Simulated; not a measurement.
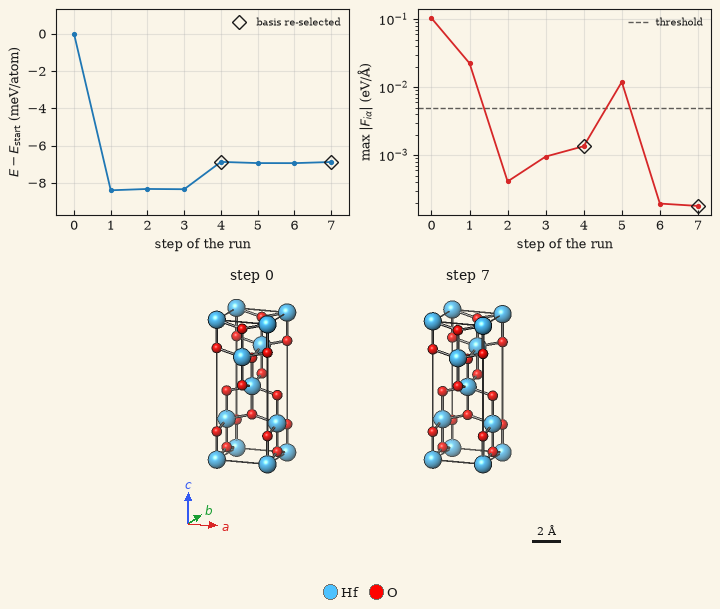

First and last geometry of a relaxation of solid HfO₂ (built on the anatase host type), with the history of the run. A ball-and-stick model of the conventional cell (2 times the calculation's cell), seen slightly off an axis. Lengths and directions refer to the drawn axes.

Level of theory: DFT, PBEsol, plane waves, PAW. Settings: plane-wave cutoff 420 eV; k-point mesh 8 × 8 × 8; occupations fermi dirac; smearing width 0.02 eV; no spin polarisation; cell and atoms relaxed; force threshold 0.005 eV/Å.

> What do the curves and the structures tell?

It converged. No atom moves by more than 0.005 Å relative to the cell. The drawn cell changes as follows: a = b 4.019 → 3.984 Å (−0.9 %), c 10.647 → 10.529 Å (−1.1 %); the volume changes by −2.8 %. Some distances before and after: Hf–Hf 3.335 → 3.301 Å, Hf–O 2.147 → 2.127 Å, Hf–O 2.074 → 2.055 Å. The space group stays I4_1/amd (No. 141). The energy falls by 6.9 meV per atom in 5 accepted moves (7 points after the start). Largest force component: 0.1 eV/Å at the start, 0.00018 eV/Å at the end. Pressure: −5.39 GPa at the start and −0.01 GPa at the end. The SCF was repeated twice at an unchanged geometry on a basis and grid sized afresh for the cell, which shifted the energy by 1.5 meV per atom at most. Cost: 31 s on 2 threads of AMD EPYC 7R13 Processor (Zen 3), on a shared host, peak memory 0.64 GiB.

```json
{"step": "0", "E − E(0), meV/atom": "0.00", "largest force component, eV/Å": "0.1036", "pressure, GPa": "-5.39", "volume, Å³/atom": "14.328", "note": ""}
{"step": "1", "E − E(0), meV/atom": "-8.39", "largest force component, eV/Å": "0.0225", "pressure, GPa": "1.18", "volume, Å³/atom": "13.857", "note": ""}
{"step": "2", "E − E(0), meV/atom": "-8.32", "largest force component, eV/Å": "0.0004", "pressure, GPa": "-0.05", "volume, Å³/atom": "13.940", "note": ""}
{"step": "3", "E − E(0), meV/atom": "-8.33", "largest force component, eV/Å": "0.0010", "pressure, GPa": "0.00", "volume, Å³/atom": "13.937", "note": ""}
{"step": "4", "E − E(0), meV/atom": "-6.87", "largest force component, eV/Å": "0.0014", "pressure, GPa": "-0.19", "volume, Å³/atom": "13.937", "note": "same geometry, new basis"}
{"step": "5", "E − E(0), meV/atom": "-6.93", "largest force component, eV/Å": "0.0119", "pressure, GPa": "-0.03", "volume, Å³/atom": "13.924", "note": ""}
{"step": "6", "E − E(0), meV/atom": "-6.94", "largest force component, eV/Å": "0.0002", "pressure, GPa": "0.00", "volume, Å³/atom": "13.924", "note": ""}
{"step": "7", "E − E(0), meV/atom": "-6.87", "largest force component, eV/Å": "0.0002", "pressure, GPa": "-0.01", "volume, Å³/atom": "13.924", "note": "same geometry, new basis"}
```
